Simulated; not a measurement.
HRu20 (slab)

```cif
data_structure
_symmetry_space_group_name_H-M 'P 1'
_symmetry_Int_Tables_number 1
_cell_length_a 5.4120
_cell_length_b 5.4120
_cell_length_c 23.5640
_cell_angle_alpha 90.000
_cell_angle_beta 90.000
_cell_angle_gamma 60.000
_cell_volume 597.72
loop_
_atom_site_label
_atom_site_type_symbol
_atom_site_fract_x
_atom_site_fract_y
_atom_site_fract_z
_atom_site_occupancy
Ru1 Ru 0.00000 0.00000 0.31828 1
Ru2 Ru 0.50000 0.00000 0.31828 1
Ru3 Ru 0.00000 0.50000 0.31828 1
Ru4 Ru 0.50000 0.50000 0.31828 1
Ru5 Ru 0.83333 0.33333 0.40914 1
Ru6 Ru 0.33333 0.33333 0.40914 1
Ru7 Ru 0.83333 0.83333 0.40914 1
Ru8 Ru 0.33333 0.83333 0.40914 1
Ru9 Ru 0.00000 0.00000 0.50000 1
Ru10 Ru 0.50000 0.00000 0.50000 1
Ru11 Ru 0.00000 0.50000 0.50000 1
Ru12 Ru 0.50000 0.50000 0.50000 1
Ru13 Ru 0.83279 0.33380 0.59215 1
Ru14 Ru 0.33341 0.33380 0.59215 1
Ru15 Ru 0.83400 0.83200 0.59127 1
Ru16 Ru 0.33245 0.83510 0.59216 1
Ru17 Ru 0.99402 0.00284 0.68134 1
Ru18 Ru 0.50314 0.00284 0.68134 1
Ru19 Ru 0.99889 0.50223 0.67987 1
Ru20 Ru 0.50048 0.49904 0.68026 1
H1 H 0.25000 0.00000 0.73143 1
```

Relaxed with some atoms or directions held in place (force components of up to 0.7 eV/Å remain); computed without spin polarisation.

All numbers below come from DFT PBE, scalar-relativistic, plane waves, PAW.

In a PAW calculation such maps are meaningful between the atoms, not at the nuclei.

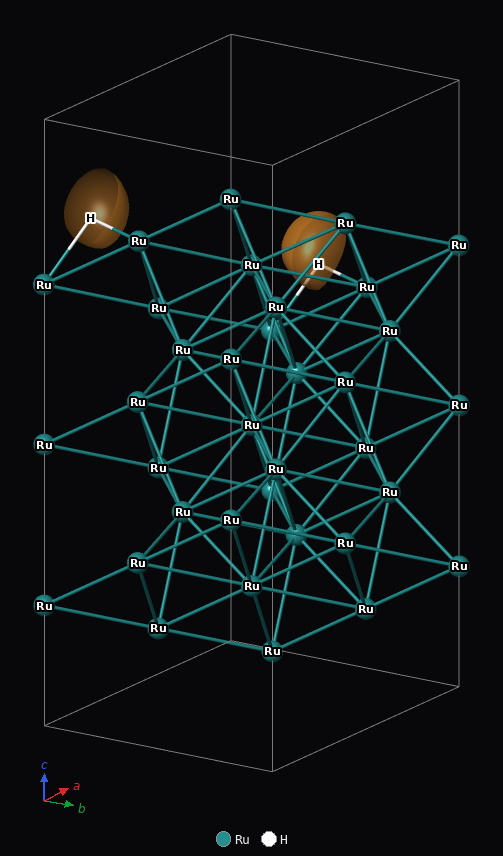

Figure 1. Isosurface of the electron localisation function at 0.55 (orange), seen at an oblique angle. Only the valence region is drawn (cores and ρ < 0.01 e/Å³ removed). Sticks mark near contacts.

Q: What do the ELF domains correspond to?

A: The surface consists of one region around a hydrogen nucleus, counted in one cell of 21 atoms. Counts are for one cell; the picture repeats the cell along the surface.


Ru–H (1.81 Å): the ELF climbs to about 1 towards the hydrogen. Ru–Ru (2.59 Å): the ELF is about 0.35 at the midpoint.

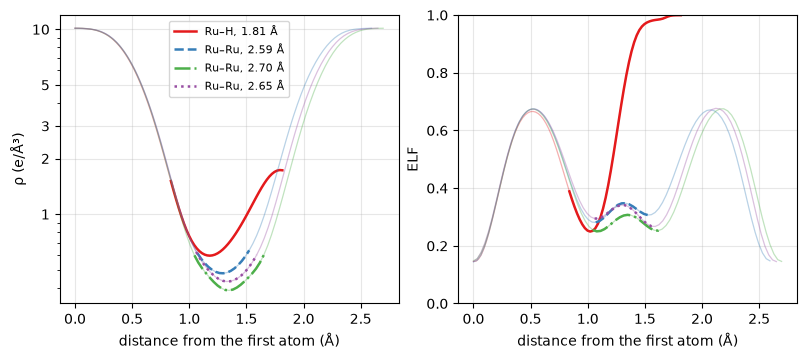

Figure 2. Valence charge density (pseudo) and electron localisation function along straight lines between neighbouring atoms. Thin, pale parts lie inside the atomic spheres.

Q: What can be read from the curves?

A: Ru–H (1.81 Å): ρ at the midpoint is about 1.1 e/Å³; the ELF climbs to about 1 towards the hydrogen.
Ru–Ru (2.59 Å): the density is about 0.48 e/Å³ at the midpoint; the ELF is about 0.35 at the midpoint.
Ru–Ru (2.70 Å): the density is about 0.39 e/Å³ at the midpoint; the ELF is about 0.30 at the midpoint.
Ru–Ru (2.65 Å): the density is about 0.43 e/Å³ at the midpoint; the ELF is about 0.35 at the midpoint.

Q: Does the calculation make it a metal, or give it a gap?

A: It is gapless in this calculation (a metal or semimetal).

Time and hardware: the PBE relaxation behind this (21 atoms in its input) took 7.9 min (wall time) on 8 threads of Arm Neoverse V1, with a peak memory of 7.2 GiB. The command was `dft run input.yaml --threads 8 --pin off --max-ram 16384MiB --backend cpu --events-out ev --progress --plain --runs-dir out`. The host was shared with other jobs. The program was a development build.
